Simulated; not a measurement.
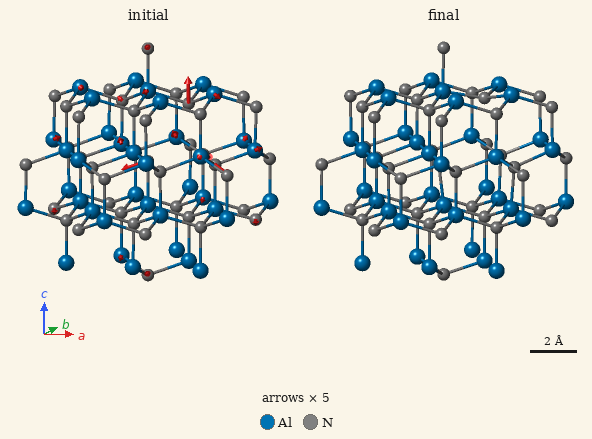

The structure of a defect cell of composition Al$_{47}$N$_{48}$ (cell charge +1) before (left) and after (right) a relaxation, at one scale. The red arrows give the displacements, magnified 5 times.

The picture is a ball-and-stick view of the atoms within 5.8 Å of the atom that moves most (axes of the cell of the calculation (origin shifted)), seen slightly off an axis.

Level of theory: DFT, PBEsol, PAW, plane waves. Settings: plane-wave cutoff 420 eV; k-point mesh 1 × 1 × 1; mesh shifted by (0.25, 0.25, 0.25); collinear spin; atoms relaxed in a fixed cell; force threshold 0.03 eV/Å; at most 80 steps.

**Summarise the run.**

The energy falls by 1.817 eV per cell of the calculation in 5 geometry steps. Largest force component: 1.7 eV/Å at the start, 0.019 eV/Å at the end. The largest move is that of an N atom, 0.25 Å along [−3 −1 −1]. By element the largest moves are N 0.25 Å, Al 0.09 Å. The cell doesn't change. Among the contacts that change: Al–N 1.808 → 1.891 Å, Al–N 1.954 → 1.878 Å, Al–N 1.956 → 1.898 Å, Al–N 1.930 → 1.874 Å. Bond angles that change, for instance: N–Al–N 108.8° → 99.2°, N–Al–N 111.1° → 101.7°, Al–N–Al 108.2° → 116.6°. The program noted that the starting moments weren't kept. The run may lie on a higher electronic state than the lowest, so the end point isn't shown to be the ground-state structure.

Limits of the set-up: the cell is charged, on a uniform background, and energies carry no finite-size correction.

The PBEsol relaxation behind this (95 atoms in its input) needed 8.3 s on one NVIDIA GB200 GPU, with 8 threads of Arm Neoverse V2. Launch command: `dft run in.yaml --threads 8 --pin off --max-ram 118750MiB --runs-dir r --events-out ev --progress --plain --backend cuda --devices 0, --max-vram 170GiB`. The host was shared, so the time is rough. The program was a development build.
